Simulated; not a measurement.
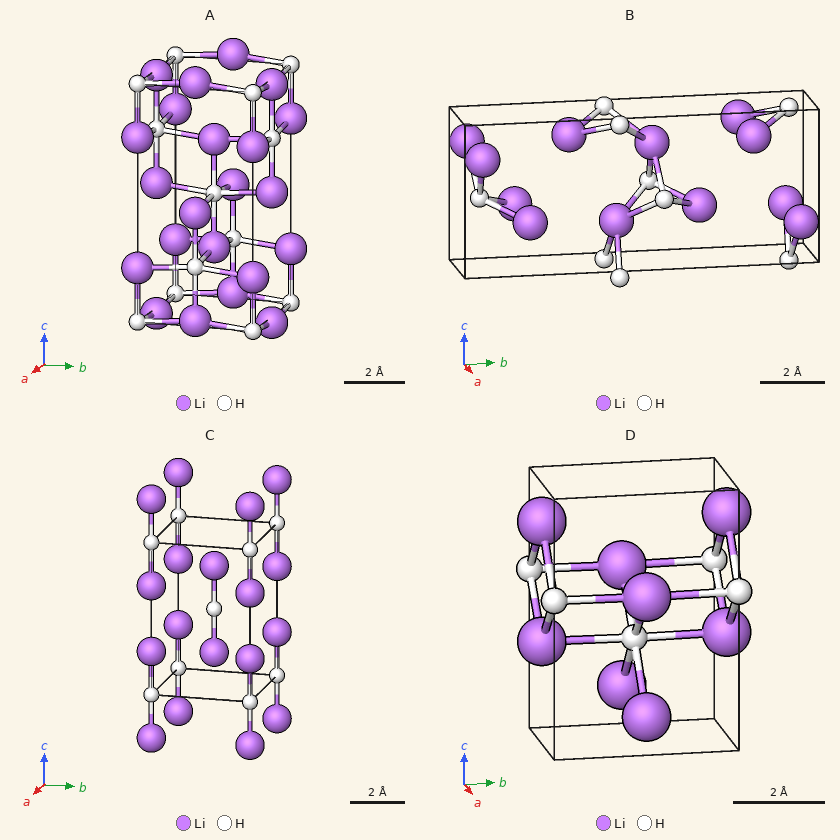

Four structures of Li₂H, each relaxed to rest (conventional cells in solid outline, small ones repeated, each panel with its own scale). Method: DFT PBE, scalar-relativistic, plane waves, PAW, without spin polarisation.

Question: Name the structure in each panel.

Answer: A: 12 atoms a cell on a body-centred tetragonal lattice, I4_1/amd; B: 12 atoms a cell on a base-centred orthorhombic lattice, Cmc2_1; C: 6 atoms a cell on a body-centred tetragonal lattice, I4/mmm; D: 6 atoms a cell on a primitive orthorhombic lattice, Pmmn.

Question: Which of these is lowest in energy, and how far above it do the others lie?

Answer: D, then A (+8 meV/atom), B (+38 meV/atom) and C (+503 meV/atom), energies at zero smearing.

Question: Collect the results in a table.

Answer:
| panel | structure | E − E(lowest) (meV/atom) | volume (Å³/atom) | gap (eV) |
| --- | --- | --- | --- | --- |
| D | Pmmn | 0 | 11.8 | metal |
| A | I4_1/amd | 8 | 11.7 | metal |
| B | Cmc2_1 | 38 | 11.9 | metal |
| C | I4/mmm | 503 | 14.6 | metal |

Some of these may be structure types tried for this composition rather than known phases, and the most stable form need not be among them. Gaps are taken on the k-mesh, the band path or extra points of each run.

Wall-clock times: PBE cell relaxation (2 runs, 3 to 6 atoms), 36 to 39 s each; PBE single point (2 runs, 6 atoms), 79 to 84 s each. They ran on one thread of various AMD EPYC, Arm Neoverse and Intel Xeon processors. This isn't a like-for-like benchmark. The hosts were shared, and the program was a development build.
